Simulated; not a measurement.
**Cu2S: a single-point run**

Aim: a sound single-point run of Cu2S. The structure is shown as the input types it. The cell is built on a prototype (antifluorite) and needn't be the phase found in nature.

Computed with an electronic-structure code (density functional or hybrid calculation with the settings of its input, plane waves (as first typed), unless a step's input says otherwise).

**1. The system as given**

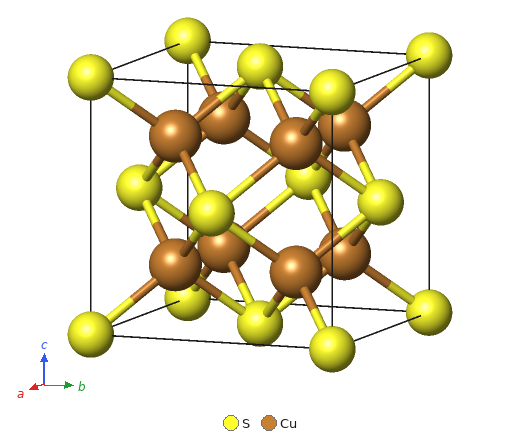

Start, viewed slightly off an axis; sulfur yellow, copper orange. Atoms on the faces are drawn again on the opposite ones. The cell drawn here is the conventional one, which holds 4 of the cells typed in the input.

Structure file:

```
S Cu
1.0
     0.00000    2.76458    2.76458
     2.76458    0.00000    2.76458
     2.76458    2.76458    0.00000
S Cu
1 2
Direct
  0.00000 0.00000 0.00000
  0.25000 0.25000 0.25000
  0.75000 0.75000 0.75000
```

**2. Running it**

input.yaml reads:

```yaml
crystal:
  lattice:
    - [0.0, 2.7645764526, 2.7645764526]
    - [2.7645764526, 0.0, 2.7645764526]
    - [2.7645764526, 2.7645764526, 0.0]
  atoms:
    - { symbol: S, position: [0.0, 0.0, 0.0] }
    - { symbol: Cu, position: [0.25, 0.25, 0.25] }
    - { symbol: Cu, position: [0.75, 0.75, 0.75] }
kpoints:
  mp_grid: { grid: [6, 6, 6] }
hamiltonian:
  xc: pw91
scf:
  occupations: { method: fermi_dirac, width: 0.02 }
  n_extra_bands: 4
output:
  forces: true
  stress: true
  eigenvalues: true
```

On the command line:

```console
> dft run input.yaml --threads 4 --pin off --max-ram 3686MiB --backend cpu --events-out ev --progress --plain --runs-dir out
```

Q: Will this input give a usable result? If not, why, and what should change?

Nothing was computed: the input was turned down at the start. The line that matters: «line 13 column 7: hamiltonian.xc: unknown variant `pw91`, expected one of `lda`, `lda-pw`, `pw92`, `pbe`, `pbesol`, `rpbe`, `revpbe`, `blyp`, ...»

In the input, hamiltonian.xc is pw91. No functional of that name is defined in this program.

Fix: set hamiltonian.xc to r2scan. Any name on the list would pass the check; a listed functional of a like name need not be the same functional.

Timing: the run behind this (3 atoms in its input) lasted 0.01 s of wall time on 4 threads (processor not recorded). The program was a development build.
